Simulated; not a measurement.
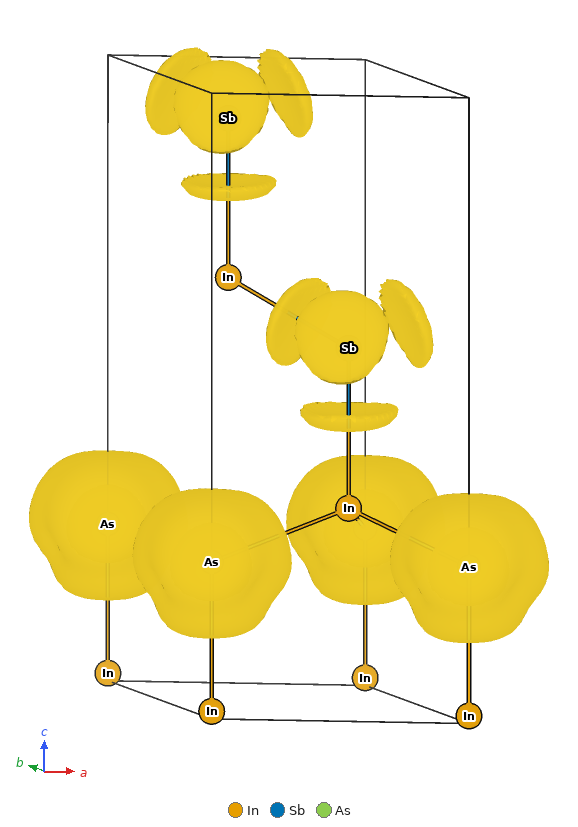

In3Sb2As. Isosurface of the ELF at 0.6 (yellow), seen slightly off an axis. Core shells and regions of very low density are left out. Sticks mark near contacts.

Space group P3m1; a structure generated by program, which may or may not match a known phase; computed pressure about −2 GPa in this cell.

Computed with an electronic-structure code, DFT PBEsol, scalar-relativistic, plane waves, PAW.

Core electrons are frozen (PAW), and the valence fields are smoothed inside the atomic spheres.

**Identify the bonds, lone pairs and shells in this picture.**

The ELF exceeds this value in eight regions between bonded In–Sb atoms and one region on As in which the atom's valence shell and bonds are merged, counted in one cell of 6 atoms. Any copies at cell faces, edges or corners count once. Profiles from the grid: In–As (2.68 Å): the ELF peaks at about 0.75 between the atoms. In–Sb (2.84 Å): the ELF peaks at about 0.65 between the atoms.

**What Bader charges does the calculation give?**

Electrons move from In towards Sb and As. Bader charges: In +0.42 to +0.63, Sb −0.43 and As −0.67 e.

Cost: the PBEsol single point behind this (6 atoms in its input) took 6.9 min of wall time on one thread of Arm Neoverse V1, with a peak memory of 1.2 GiB. Launch command: `dft run input.yaml --threads 1 --pin off --max-ram 2560MiB --backend cpu --events-out ev --progress --plain --runs-dir out`. The host was shared, so the time is rough. The program was a development build.
